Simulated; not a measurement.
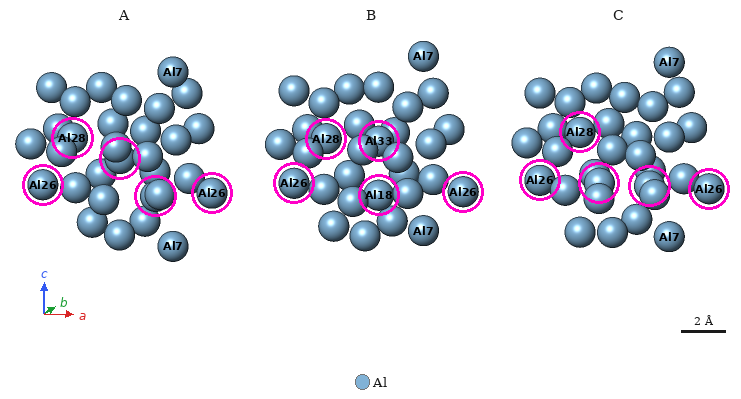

3 geometries from a converged minimum-energy path of Al with an interstitial Al (33 atoms in the cell), shuffled. The picture is a spheres-only view of the atoms within 5.0 Å of the middle of the path, seen slightly off an axis. The atoms that move most are ringed.

Method: DFT LDA, scalar-relativistic, plane waves, PAW. Set-up: plane-wave cutoff 420 eV; k-point mesh 2 × 2 × 2; Gaussian smearing 0.1 eV; 5 movable images; climbing image; force threshold 0.05 eV/Å; iteration limit 80; starting path by image-dependent pair potential.

Which of them lies highest in energy?

A. In order along the path, whose images run from 0 to 6: B (image 0, 0.00 eV), A (image 3, +0.58 eV), C (image 5, +0.16 eV). An Al atom travels furthest, 2.84 Å from end to end, along [−1 0 −1], on a path that bends up to 0.69 Å away from the straight line. At the highest image its nearest neighbour (Al) is 2.39 Å away, against 2.51 Å at the start, and the surrounding atoms stand up to 0.93 Å off the mean of their end positions.

Limits of the set-up: the k-point mesh may be coarse for a cell with partly filled bands; the periodic images lie only 8.1 Å apart, so the values are limited by the cell's size.

The run took 13 min on 2 threads of Intel(R) Xeon(R) Platinum 8488C (Sapphire Rapids), on a shared host, peak memory 1.9 GiB.
